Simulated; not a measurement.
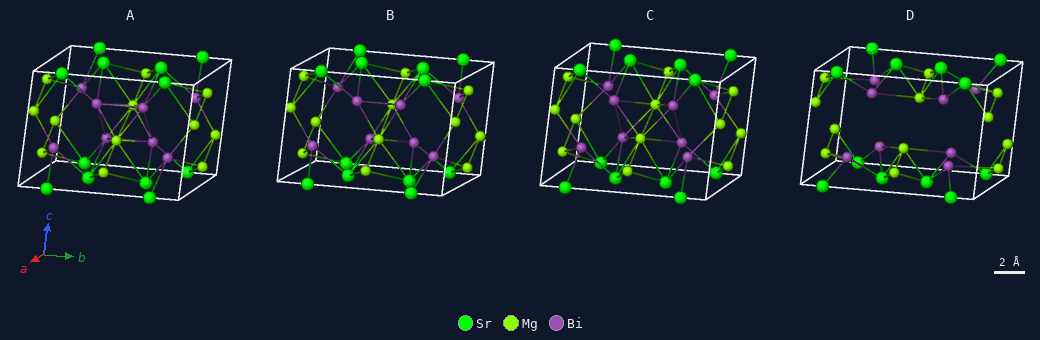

4 geometries from one relaxation of a crystal of SrMg2Bi2 (built on the NbS2Cl2-12 type type), in shuffled order. A ball-and-stick model of the conventional cell (2 times the calculation's cell), seen slightly off an axis. Lengths and directions refer to the drawn axes.

The calculation used DFT, PBEsol, plane waves, PAW. Set-up: plane-wave cutoff 420 eV; k-point mesh 4 × 4 × 4; occupations fermi dirac; smearing width 0.03 eV; no spin polarisation; cell and atoms relaxed; force threshold 0.01 eV/Å; at most 120 steps.

### Order the frames from highest to lowest energy.

D, C, A, B. They are steps 0, 4, 7, 19, at +1203 meV per atom, +139 meV per atom, +31.2 meV per atom relative to the last. The largest moves relative to the cell, 1.08 Å, are those of Bi atoms. Largest moves by element: Bi 1.08 Å, Sr 0.68 Å, Mg 0.53 Å. Cell: a 7.055 → 7.714 Å (+9.3 %), b 12.489 → 11.894 Å (−4.8 %), c 7.849 → 7.749 Å (−1.3 %), β 111.1° → 107.9°. Volume +4.9 %. Some distances before and after: Bi–Bi 5.174 → 3.141 Å, Bi–Mg 4.382 → 2.981 Å, Sr–Sr 3.224 → 4.423 Å, Mg–Mg 4.253 → 3.285 Å. Bond angles that change, for instance: Bi–Mg–Bi 92.6° → 58.4°, Sr–Bi–Sr 106.0° → 76.6°, Sr–Bi–Mg 155.7° → 140.6°. The space group stays C2/m (No. 12). The energy falls by 1203 meV per atom in 15 accepted moves (19 points after the start). Largest force component: 5.8 eV/Å at the start, 0.0022 eV/Å at the end. The pressure goes from 9.86 to −0.01 GPa. The line search rejected the trial steps at points 9, 15 of the run, counted from 0. At 2 points the geometry stayed and the basis and grid were re-selected for the new cell (energy shift of 0.4 meV per atom at most each time). The run took 4.6 min on 2 threads of AMD EPYC 7R13 Processor (Zen 3), on a shared host, peak memory 1 GiB.
